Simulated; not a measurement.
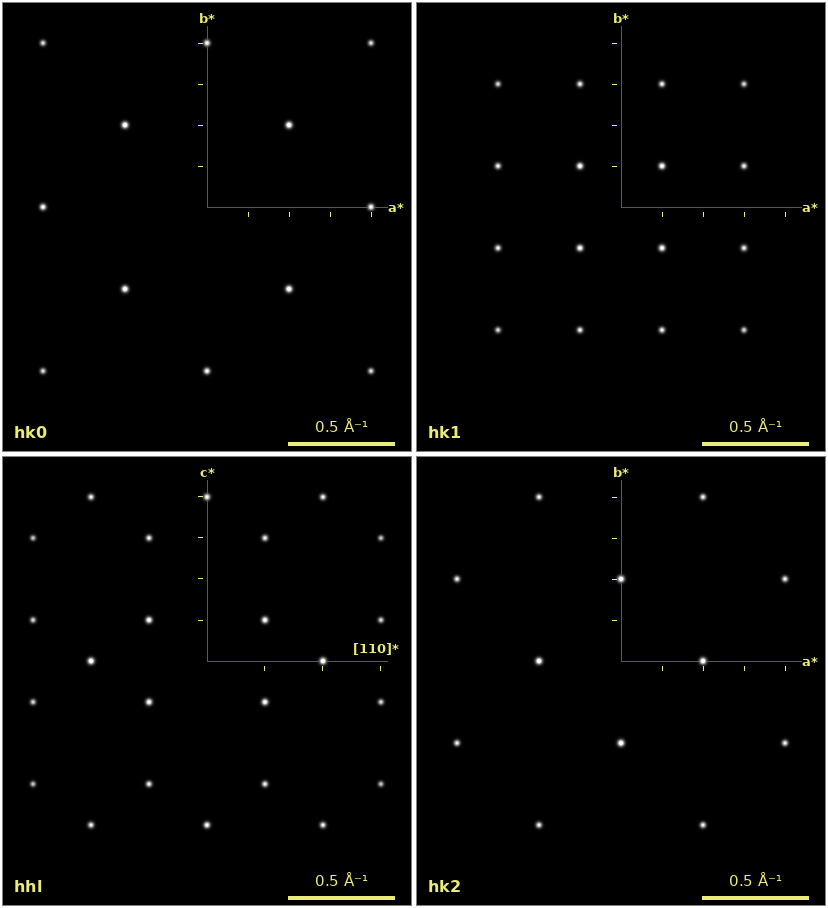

Four undistorted layers of reciprocal space, calculated for a single crystal (X-rays, kinematic |F|², B = 0.5 Å²). Tick marks count the reciprocal lattice steps of the conventional cell along each axis.

The compound is Co. Structure: the geometry relaxed with DFT, BLYP, plane waves (420 eV) with PAW, scalar-relativistic; the starting structure was generated, so it need not be a known form of this composition.

### Read the reciprocal cell and give the direct cell.

a* = 0.194, b* = 0.194, c* = 0.194 Å⁻¹; the cell is cubic with a = 5.16 Å.

### List the systematic absences.

Reflections are present only under these conditions. hkl: h + k = 2n, h + l = 2n; hk0: h = 2n, h + k = 4n; hhl: h + l = 2n; h00: h = 4n. The lattice is face-centred (F). Further gaps, such as 2 2 2, 4 4 2, come from atoms on special positions, not from the group's general conditions.

### Which space groups fit?

The intensities have Laue symmetry m-3m (the hk0 layer shows 4mm, hk1 shows 4mm). With these conditions only Fd-3m (No. 227) fits.

Cost: the BLYP relaxation behind this (2 atoms in its input) needed 21 s of wall time on 2 threads of Arm Neoverse V1. The host was shared, so the time is rough. The program was a development build.
